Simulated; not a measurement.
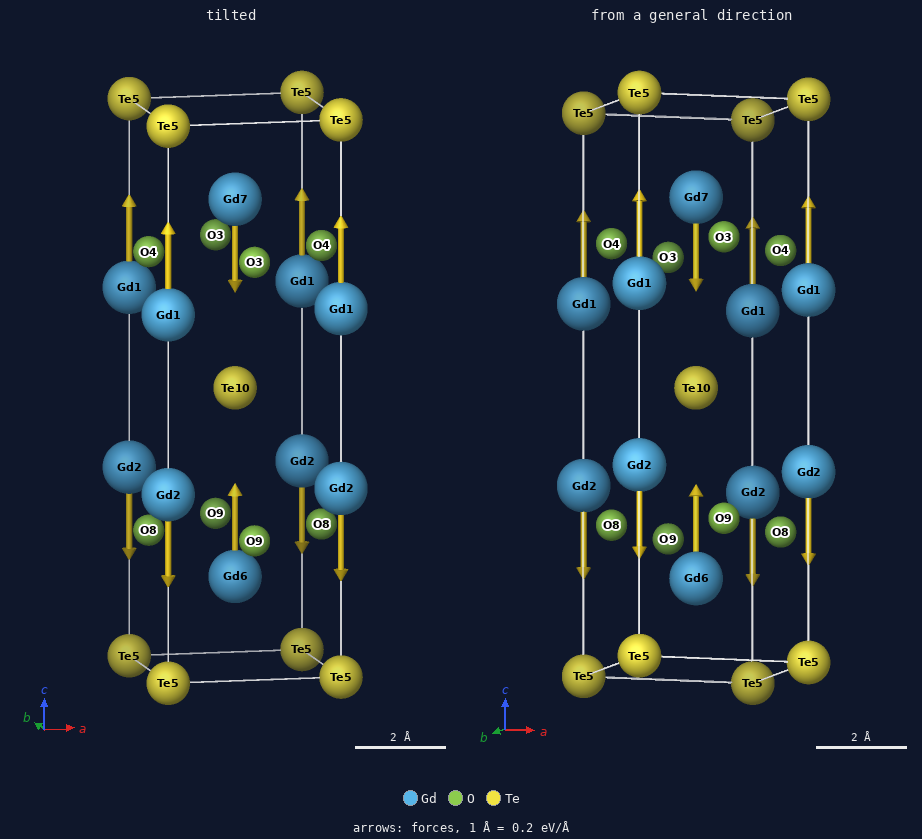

Crystal structure, spheres-only style, seen slightly off an axis and from a general direction. The cell (the run's own, in a reduced setting) is drawn as a box. The arrows are the computed forces on the atoms.

System: Gd$_{2}$TeO$_{2}$. Theory: DFT PBEsol, scalar-relativistic, plane waves, PAW. Numerical settings: an energy cutoff of 420 eV, k-points about 0.17 Å⁻¹ apart, Gaussian smearing of 0.05 eV, collinear spins.

Question: Is this an equilibrium geometry?

Answer: No. The atoms still feel forces of up to about 0.31 eV/Å, far above a usual threshold of 0.01 to 0.03 eV/Å.

Question: Identify the atom with the maximum force.

Answer: All Gd atoms, about 0.31 eV/Å.

Its origin is a structure type known for this compound. Earlier steps of the study may have refined or changed the cell and positions. It was the input of a calculation with the program.

The PBEsol single point behind this (10 atoms in its input) took 62 s on 4 threads of AMD EPYC 7R43 (Zen 3), with a peak memory of 1.8 GiB. The host was shared with other jobs. The program was a development build.
